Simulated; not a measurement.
C: geometry relaxation (part 1 of 2)

System: C (P6₃/mmc, 4 atoms in the cell).
Method: DFT, PBE, paw_fr, spin-orbit coupling.

The structure was built on a prototype by a generator; it need not be a known phase. Figures and captions count atoms from 1; the log counts them from 0 in places.

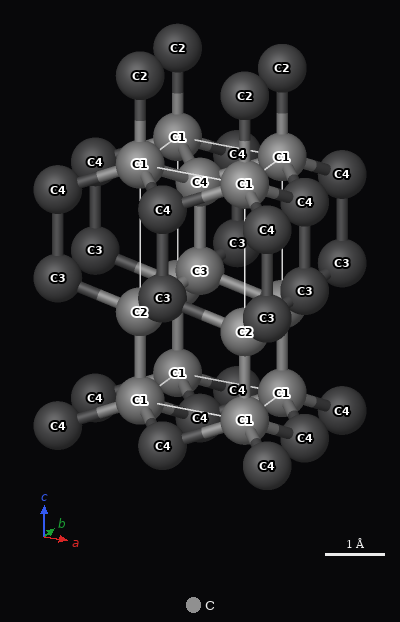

The starting structure (ball-and-stick view of the cell of the calculation, seen slightly off an axis; neighbours outside the cell are drawn fainter; atoms are numbered from 1 in the order of the input).

### Results in brief

- outcome: converged
- space group (tolerance 0.01 Å): P6₃/mmc (194)
- electrons treated: 16
- free energy: −1003.1353 eV
- Fermi energy: 15.161 eV
- gap on the k-point mesh: 3.35 eV
- net moment of the cell: 0.00 μB
- integrated absolute moment: 0.00 μB
- pressure: 0.00 GPa
- final volume: 22.84 Å³
- largest force (length of the vector) at the end: under 0.001 eV/Å
- final cell: a = 2.512 Å, b = 2.512 Å, c = 4.180 Å, α = 90.00°, β = 90.00°, γ = 120.00°
- hardware: 1 thread of Intel Xeon (Granite Rapids), 64 GiB of memory available, shared host
- wall time: 25 s
- peak memory: 0.47 GiB

### Remarks

Settings noted for this run: hamiltonian.pseudopotentials set to {"kind": "paw_fr"}; magnetization set to {"noncollinear": true, "spin_orbit": true}; hamiltonian.xc set to pbe (from pbesol); basis.ecutwfc removed.

### Input file
```yaml
crystal:
  lattice:
    - [2.522066, 0.0, 0.0]
    - [-1.261033, 2.184173, 0.0]
    - [0.0, 0.0, 4.118517]
  atoms:
    - { symbol: C, position: [0.0, 0.0, 0.0] }
    - { symbol: C, position: [0.0, 0.0, 0.375] }
    - { symbol: C, position: [0.33333333, 0.66666667, 0.5] }
    - { symbol: C, position: [0.33333333, 0.66666667, 0.875] }
kpoints:
  mp_grid: { grid: [12, 12, 6] }
hamiltonian:
  xc: pbe
  pseudopotentials: { kind: paw_fr }
scf:
  occupations: { method: gaussian, width: 0.02 }
output:
  forces: true
  eigenvalues: true
  stress: true
relax:
  adjacent_minimum: "off"
  f_tol: 0.005
  max_steps: 80
  cell: { stress_tol: 0.05 }
magnetization:
  noncollinear: true
  spin_orbit: true
```

Launched with:
```bash
dft run input.yaml --threads 1 --pin off --max-ram 2560MiB --backend cpu --events-out ev --progress --plain --runs-dir out
```

### What the program printed
```
Engine: dft, x86_64-unknown-linux-gnu
Pseudopotentials: kind: paw_fr
Pseudopotential: C, paw_fr, valence charge 4, recommended cutoff 420 eV (normal), C.paw#standard-fr
Functional definition: PBE
  parameter kappa = 0.804
  parameter beta = 0.06672455060314922
  exchange = pbe_x(kappa = kappa, mu = beta*pi^2/3)
  correlation = pbe_c(beta = beta)
non-collinear run that drives no moment, with spin-orbit: no starting moment large enough to seed its density (crystal.atoms[].spin), no starting occupations that ask for one, no magnetisation constraint and no magnetic field, so the semilocal B_xc is pinned to zero
Crystal: 4 atoms, lattice volume = 22.687 Å³
Basis set: ecut = 420 eV, 451 PW (Γ), exchange–correlation on 36×36×60 points (8 copies of the dense FFT grid, shifted against one another)
Bands: 24, of which v1, the nominal top of the filled ones, is band 16 counted from 1 (15 counted from 0)
Symmetry: 24 space group operations + 24 with time reversal
Magnetic group: BNS 194.264 (UNI 1494), of the structure as read, at distance tolerance 2.8e-5 Å
k-points: 76 of 864
Projection manifold: j_resolved (fully-relativistic pseudo-atomic orbitals)
Non-local potential: C, projectors of the file, l = 0: 2, l = 1: 4, l = 2: 2
PAW form: soft (Blöchl's): semilocal exchange-correlation on the pseudo side does not see the compensation charge
PAW one-centre angular grid: C, 110 points (default); XC on 64 Gauss nodes
Initial density: superposition of atomic densities (chi_scale 0.1, normalization cell)
Initial wavefunctions: pseudopotential atomic-orbital guess
Functional: x = pbe(κ = 0.804, μ = 0.2195149727645171), c = pbe(β = 0.06672455060314922)
SCF iter   1: F=—  HF=-1004.144351 eV  |F-HF|=—  |Δ(HF+E_count)|=         —  Δρ=1.40e-1  dr2=3.20e0  dr2_m=0.00e0 (ungated)  ethr=3.10e-3  |M|=0.00e0 ∫|m|=0.00e0 μB  |m|>n=0.0e0 m-floor=0.0e0 τ_xc=0.0e0  β_m=0.30  ⟨swp⟩=6.3  Hψ=5064  notcnv=0
preconditioner: auto → none  [insulator: Δε(μ)=4.433 eV  Ē_g=17.081 eV  σ=0.020 eV  W_gap=1.00  n_scr=2 (ndim 8)  ℏωp=31.2 eV  f_vac=0.000  D(μ)=0.00/eV (n_scr^D=0)  ε∞_Penn≈4.3]
SCF iter   2: F=—  HF=-1003.445097 eV  |F-HF|=—  |Δ(HF+E_count)|=   6.99e-1  Δρ=8.90e-2  dr2=1.24e0  dr2_m=0.00e0 (ungated)  ethr=3.10e-3  |M|=0.00e0 ∫|m|=0.00e0 μB  |m|>n=0.0e0 m-floor=0.0e0 τ_xc=0.0e0  β_m=0.55  ⟨swp⟩=2.8  Hψ=1983  notcnv=0  defer=218
SCF iter   3: F=—  HF=-1003.109237 eV  |F-HF|=—  |Δ(HF+E_count)|=   3.36e-1  Δρ=7.42e-3  dr2=3.81e-3  dr2_m=0.00e0 (ungated)  ethr=3.10e-3  |M|=0.00e0 ∫|m|=0.00e0 μB  |m|>n=0.0e0 m-floor=0.0e0 τ_xc=0.0e0  β_m=0.73  ⟨swp⟩=2.2  Hψ=1624  notcnv=0  defer=218
SCF iter   4: F=—  HF=-1003.111413 eV  |F-HF|=—  |Δ(HF+E_count)|=   2.18e-3  Δρ=6.58e-4  dr2=3.07e-5  dr2_m=0.00e0 (ungated)  ethr=2.38e-5  |M|=0.00e0 ∫|m|=0.00e0 μB  |m|>n=0.0e0 m-floor=0.0e0 τ_xc=0.0e0  β_m=0.86  ⟨swp⟩=2.9  Hψ=1599  notcnv=0  defer=216
SCF iter   5: F=—  HF=-1003.111448 eV  |F-HF|=—  |Δ(HF+E_count)|=   3.51e-5  Δρ=4.20e-5  dr2=9.50e-8  dr2_m=0.00e0 (ungated)  ethr=6.25e-10  |M|=0.00e0 ∫|m|=0.00e0 μB  |m|>n=0.0e0 m-floor=0.0e0 τ_xc=0.0e0  β_m=0.93  ⟨swp⟩=10.2  Hψ=5682  notcnv=0
SCF iter   6: F=-1003.111448 eV  HF=-1003.111448 eV  |F-HF|=2.60e-10  |Δ(HF+E_count)|=   2.21e-7  Δρ=3.43e-6  dr2=1.38e-9  dr2_m=0.00e0 (ungated)  ethr=5.94e-10  |M|=0.00e0 ∫|m|=0.00e0 μB  |m|>n=0.0e0 m-floor=0.0e0 τ_xc=0.0e0  ⟨swp⟩=2.6  Hψ=3169  notcnv=0
SCF 1 converged in 6 iterations: F = -1003.111448 eV  dr2 = 1.38e-9
  greatest PAW one-centre occupation: 0.645 electrons in one spin orbital (limit 2), on the C atom at site 0 (counted from 0), in its partial waves of l = 0
relax step   1: F+E_penalty+E_count = -1003.11144795 eV  Δ(F+E_penalty+E_count) = +0.000e0 eV  max|allowed force component| = 4.229e-2 eV/Å  Δτ_max = 0.0000 Å  P = +3.203 GPa  Ω = 22.687 Å³  (6 SCF iters, dr2 threshold 1.00e-7 eV, accepted)
Crystal: 4 atoms, lattice volume = 22.774 Å³
Basis set: ecut = 420 eV, 429 PW (Γ), exchange–correlation on 36×36×60 points (8 copies of the dense FFT grid, shifted against one another)
Projection manifold: j_resolved (fully-relativistic pseudo-atomic orbitals)
Initial density: handed on by an earlier stage of this run
Initial wavefunctions: those handed on with the density
iter 1 solved again at ethr=1.06e-5 eV; its pass at ethr=3.10e-3 eV (dr2=1.70e-3 eV) is discarded
SCF iter   1: F=—  HF=-1003.125898 eV  |F-HF|=—  |Δ(HF+E_count)|=         —  Δρ=4.35e-3  dr2=1.57e-3  dr2_m=0.00e0 (ungated)  ethr=1.06e-5  |M|=0.00e0 ∫|m|=0.00e0 μB  |m|>n=0.0e0 m-floor=0.0e0 τ_xc=0.0e0  β_m=0.30  ⟨swp⟩=2.2  Hψ=6129  notcnv=0
preconditioner: auto → none  [insulator: Δε(μ)=3.055 eV  Ē_g=16.899 eV  σ=0.020 eV  W_gap=1.00  n_scr=2 (ndim 8)  ℏωp=31.1 eV  f_vac=0.000  D(μ)=0.00/eV (n_scr^D=0)  ε∞_Penn≈4.4]
SCF iter   2: F=—  HF=-1003.125732 eV  |F-HF|=—  |Δ(HF+E_count)|=   1.66e-4  Δρ=2.94e-3  dr2=6.54e-4  dr2_m=0.00e0 (ungated)  ethr=9.83e-6  |M|=0.00e0 ∫|m|=0.00e0 μB  |m|>n=0.0e0 m-floor=0.0e0 τ_xc=0.0e0  β_m=0.57  ⟨swp⟩=1.0  Hψ=912  notcnv=0
SCF iter   3: F=—  HF=-1003.125711 eV  |F-HF|=—  |Δ(HF+E_count)|=   2.10e-5  Δρ=2.72e-4  dr2=3.90e-6  dr2_m=0.00e0 (ungated)  ethr=4.09e-6  |M|=0.00e0 ∫|m|=0.00e0 μB  |m|>n=0.0e0 m-floor=0.0e0 τ_xc=0.0e0  β_m=0.77  ⟨swp⟩=2.5  Hψ=1515  notcnv=0
SCF iter   4: F=—  HF=-1003.125713 eV  |F-HF|=—  |Δ(HF+E_count)|=   2.33e-6  Δρ=2.61e-5  dr2=7.43e-8  dr2_m=0.00e0 (ungated)  ethr=2.50e-9  |M|=0.00e0 ∫|m|=0.00e0 μB  |m|>n=0.0e0 m-floor=0.0e0 τ_xc=0.0e0  β_m=0.79  ⟨swp⟩=6.5  Hψ=4436  notcnv=0
SCF iter   5: F=-1003.125713 eV  HF=-1003.125713 eV  |F-HF|=3.94e-10  |Δ(HF+E_count)|=   7.51e-9  Δρ=1.75e-6  dr2=2.69e-10  dr2_m=0.00e0 (ungated)  ethr=4.64e-10  |M|=0.00e0 ∫|m|=0.00e0 μB  |m|>n=0.0e0 m-floor=0.0e0 τ_xc=0.0e0  ⟨swp⟩=1.5  Hψ=2964  notcnv=0
SCF 2 converged in 5 iterations: F = -1003.125713 eV  dr2 = 2.69e-10
  greatest PAW one-centre occupation: 0.644 electrons in one spin orbital (limit 2), on the C atom at site 3 (counted from 0), in its partial waves of l = 0
relax step   2: F+E_penalty+E_count = -1003.12571334 eV  Δ(F+E_penalty+E_count) = -1.427e-2 eV  max|allowed force component| = 4.764e-1 eV/Å  Δτ_max = 0.0076 Å  P = +0.911 GPa  Ω = 22.774 Å³  energy of the carried Pulay correction = -5.664e-4 eV  (5 SCF iters, dr2 threshold 4.00e-7 eV, accepted)
Crystal: 4 atoms, lattice volume = 22.783 Å³
Basis set: ecut = 420 eV, 427 PW (Γ), exchange–correlation on 36×36×60 points (8 copies of the dense FFT grid, shifted against one another)
Projection manifold: j_resolved (fully-relativistic pseudo-atomic orbitals)
iter 1 solved again at ethr=3.89e-7 eV; its pass at ethr=3.10e-3 eV (dr2=6.22e-5 eV) is discarded
SCF iter   1: F=—  HF=-1003.132491 eV  |F-HF|=—  |Δ(HF+E_count)|=         —  Δρ=1.19e-3  dr2=7.27e-5  dr2_m=0.00e0 (ungated)  ethr=3.89e-7  |M|=0.00e0 ∫|m|=0.00e0 μB  |m|>n=0.0e0 m-floor=0.0e0 τ_xc=0.0e0  β_m=0.30  ⟨swp⟩=2.7  Hψ=5650  notcnv=0
preconditioner: auto → none  [insulator: Δε(μ)=3.213 eV  Ē_g=16.896 eV  σ=0.020 eV  W_gap=1.00  n_scr=2 (ndim 8)  ℏωp=31.1 eV  f_vac=0.000  D(μ)=0.00/eV (n_scr^D=0)  ε∞_Penn≈4.4]
SCF iter   2: F=—  HF=-1003.132499 eV  |F-HF|=—  |Δ(HF+E_count)|=   7.88e-6  Δρ=8.22e-4  dr2=3.26e-5  dr2_m=0.00e0 (ungated)  ethr=3.89e-7  |M|=0.00e0 ∫|m|=0.00e0 μB  |m|>n=0.0e0 m-floor=0.0e0 τ_xc=0.0e0  β_m=0.60  ⟨swp⟩=1.0  Hψ=912  notcnv=0
SCF iter   3: F=-1003.132512 eV  HF=-1003.132511 eV  |F-HF|=1.27e-7  |Δ(HF+E_count)|=   1.21e-5  Δρ=5.01e-5  dr2=1.07e-7  dr2_m=0.00e0 (ungated)  ethr=2.50e-9  |M|=0.00e0 ∫|m|=0.00e0 μB  |m|>n=0.0e0 m-floor=0.0e0 τ_xc=0.0e0  ⟨swp⟩=4.2  Hψ=4620  notcnv=0
SCF 3 converged in 3 iterations: F = -1003.132512 eV  dr2 = 1.07e-7
relax step   3: F+E_penalty+E_count = -1003.13251156 eV  Δ(F+E_penalty+E_count) = -6.798e-3 eV  max|allowed force component| = 2.194e-1 eV/Å  Δτ_max = 0.0036 Å  P = +0.910 GPa  Ω = 22.783 Å³  energy of the carried Pulay correction = -6.248e-4 eV  (3 SCF iters, dr2 threshold 4.00e-7 eV, accepted)
Crystal: 4 atoms, lattice volume = 22.833 Å³
Projection manifold: j_resolved (fully-relativistic pseudo-atomic orbitals)
iter 1 solved again at ethr=1.92e-6 eV; its pass at ethr=3.10e-3 eV (dr2=3.07e-4 eV) is discarded
SCF iter   1: F=—  HF=-1003.133996 eV  |F-HF|=—  |Δ(HF+E_count)|=         —  Δρ=1.59e-3  dr2=3.14e-4  dr2_m=0.00e0 (ungated)  ethr=1.92e-6  |M|=0.00e0 ∫|m|=0.00e0 μB  |m|>n=0.0e0 m-floor=0.0e0 τ_xc=0.0e0  β_m=0.30  ⟨swp⟩=2.4  Hψ=4957  notcnv=0
preconditioner: auto → none  [insulator: Δε(μ)=3.356 eV  Ē_g=16.870 eV  σ=0.020 eV  W_gap=1.00  n_scr=2 (ndim 8)  ℏωp=31.1 eV  f_vac=0.000  D(μ)=0.00/eV (n_scr^D=0)  ε∞_Penn≈4.4]
SCF iter   2: F=—  HF=-1003.133926 eV  |F-HF|=—  |Δ(HF+E_count)|=   7.04e-5  Δρ=1.02e-3  dr2=1.22e-4  dr2_m=0.00e0 (ungated)  ethr=1.92e-6  |M|=0.00e0 ∫|m|=0.00e0 μB  |m|>n=0.0e0 m-floor=0.0e0 τ_xc=0.0e0  β_m=0.55  ⟨swp⟩=1.0  Hψ=912  notcnv=0
SCF iter   3: F=—  HF=-1003.133891 eV  |F-HF|=—  |Δ(HF+E_count)|=   3.49e-5  Δρ=8.80e-5  dr2=6.30e-7  dr2_m=0.00e0 (ungated)  ethr=7.61e-7  |M|=0.00e0 ∫|m|=0.00e0 μB  |m|>n=0.0e0 m-floor=0.0e0 τ_xc=0.0e0  β_m=0.72  ⟨swp⟩=2.6  Hψ=1517  notcnv=0
SCF iter   4: F=-1003.133891 eV  HF=-1003.133891 eV  |F-HF|=2.50e-9  |Δ(HF+E_count)|=   2.53e-7  Δρ=1.02e-5  dr2=7.99e-9  dr2_m=0.00e0 (ungated)  ethr=2.50e-9  |M|=0.00e0 ∫|m|=0.00e0 μB  |m|>n=0.0e0 m-floor=0.0e0 τ_xc=0.0e0  ⟨swp⟩=5.0  Hψ=3667  notcnv=0
SCF 4 converged in 4 iterations: F = -1003.133891 eV  dr2 = 7.99e-9
  greatest PAW one-centre occupation: 0.644 electrons in one spin orbital (limit 2), on the C atom at site 1 (counted from 0), in its partial waves of l = 0
relax step   4: F+E_penalty+E_count = -1003.13389106 eV  Δ(F+E_penalty+E_count) = -1.379e-3 eV  max|allowed force component| = 8.463e-4 eV/Å  Δτ_max = 0.0030 Å  P = -0.010 GPa  Ω = 22.833 Å³  energy of the carried Pulay correction = -9.515e-4 eV  (4 SCF iters, dr2 threshold 4.00e-7 eV, accepted)
Projection manifold: j_resolved (fully-relativistic pseudo-atomic orbitals)
Initial wavefunctions: pseudopotential atomic-orbital guess (no wavefunctions were taken with the density)
iter 1 solved again at ethr=1.92e-8 eV; its pass at ethr=3.10e-3 eV (dr2=3.08e-6 eV) is discarded
SCF iter   1: F=—  HF=-1003.135246 eV  |F-HF|=—  |Δ(HF+E_count)|=         —  Δρ=1.49e-4  dr2=6.52e-7  dr2_m=0.00e0 (ungated)  ethr=1.92e-8  |M|=0.00e0 ∫|m|=0.00e0 μB  |m|>n=0.0e0 m-floor=0.0e0 τ_xc=0.0e0  β_m=0.30  ⟨swp⟩=3.5  Hψ=7736  notcnv=0
preconditioner: auto → none  [insulator: Δε(μ)=3.347 eV  Ē_g=16.870 eV  σ=0.020 eV  W_gap=1.00  n_scr=2 (ndim 8)  ℏωp=31.1 eV  f_vac=0.000  D(μ)=0.00/eV (n_scr^D=0)  ε∞_Penn≈4.4]
SCF iter   2: F=—  HF=-1003.135247 eV  |F-HF|=—  |Δ(HF+E_count)|=   7.34e-7  Δρ=1.04e-4  dr2=3.13e-7  dr2_m=0.00e0 (ungated)  ethr=4.07e-9  |M|=0.00e0 ∫|m|=0.00e0 μB  |m|>n=0.0e0 m-floor=0.0e0 τ_xc=0.0e0  β_m=0.64  ⟨swp⟩=1.0  Hψ=912  notcnv=0
SCF iter   3: F=—  HF=-1003.135248 eV  |F-HF|=—  |Δ(HF+E_count)|=   8.07e-7  Δρ=3.58e-6  dr2=6.39e-10  dr2_m=0.00e0 (ungated)  ethr=1.95e-9  |M|=0.00e0 ∫|m|=0.00e0 μB  |m|>n=0.0e0 m-floor=0.0e0 τ_xc=0.0e0  β_m=0.75  ⟨swp⟩=2.9  Hψ=1597  notcnv=0
SCF iter   4: F=-1003.135248 eV  HF=-1003.135248 eV  |F-HF|=6.82e-12  |Δ(HF+E_count)|=  8.26e-10  Δρ=2.70e-7  dr2=4.62e-12  dr2_m=0.00e0 (ungated)  ethr=1.00e-12  |M|=0.00e0 ∫|m|=0.00e0 μB  |m|>n=0.0e0 m-floor=0.0e0 τ_xc=0.0e0  ⟨swp⟩=4.9  Hψ=3308  notcnv=0
SCF 5 converged in 4 iterations: F = -1003.135248 eV  dr2 = 4.62e-12
  greatest PAW one-centre occupation: 0.644 electrons in one spin orbital (limit 2), on the C atom at site 2 (counted from 0), in its partial waves of l = 0
```
